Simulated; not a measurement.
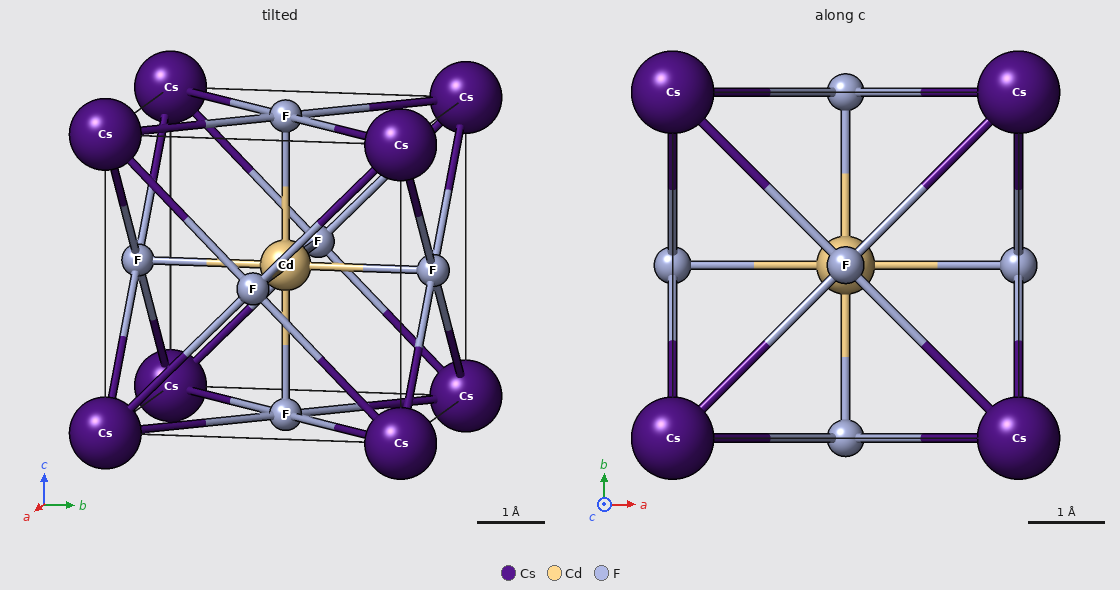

Shown here is a ball-and-stick view of the crystal, taken slightly off an axis and along the c axis. Atoms at the boundary of the conventional unit cell (the box) are drawn once for each face, edge or corner they touch. Cell: a = 4.55 Å, b = 4.55 Å, c = 4.55 Å, α = 90.00°, β = 90.00°, γ = 90.00°.

Note that this is a generated cell, made by putting these elements into a known structure type (the compound may or may not exist in this form), and that it hasn't been relaxed. It went into a calculation with the program.

> In words:

The solid is CsCdF3. It is primitive cubic, space group Pm-3m (No. 221). In terms of structure types, this is cubic perovskite. Cell content: 1 Cs, 1 Cd, 3 F, that is 1 formula unit. About every Cs there are twelve F in a cuboctahedral arrangement at about 3.2 Å. The coordination shell of Cd holds six F in an octahedral arrangement at about 2.3 Å. The coordination shell of F holds four Cs and two Cd in a distorted octahedral arrangement (about 3.2 Å to Cs, 2.3 Å to Cd). The bonds build a three-dimensional framework.

Level of theory and settings: unnamed code, DFT, PAW plane waves, r2SCAN, plane waves to 500 eV, a 6×6×6 mesh of k-points, cold smearing of 0.012 eV, no spin polarisation.

> Is it conducting or gapped at this level?

An insulator at this level, with a gap of 4.03 eV on the k-mesh.

> How are the electrons shared out in a Bader analysis?

Cs +0.92 e; Cd +1.50 e; F -0.80 e.

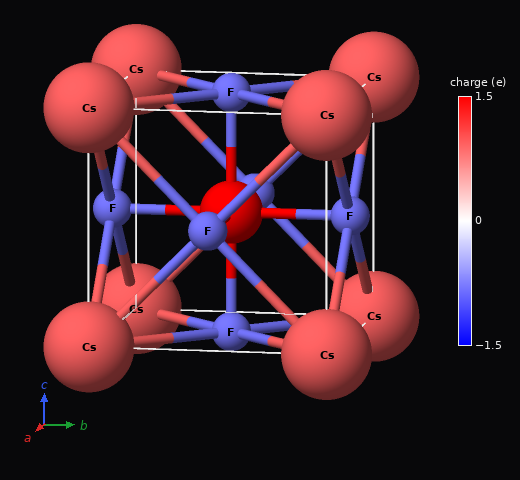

The atoms coloured by those charges. The run's cell of 5 atoms is drawn.

> Do the forces and the stress vanish for this geometry?

No. All forces vanish to within 0.01 eV/Å. The pressure is -2.9 GPa, so the cell would contract.

Cost: the run behind this (5 atoms in its input) took 43 s on one thread of Arm Neoverse V2, with a peak memory of 0.64 GiB. The command was `dft run input.yaml --threads 1 --pin off --max-ram 2560MiB --backend cpu --events-out ev --progress --plain --runs-dir out`. The host was shared, so the time is rough. The program was a development build.
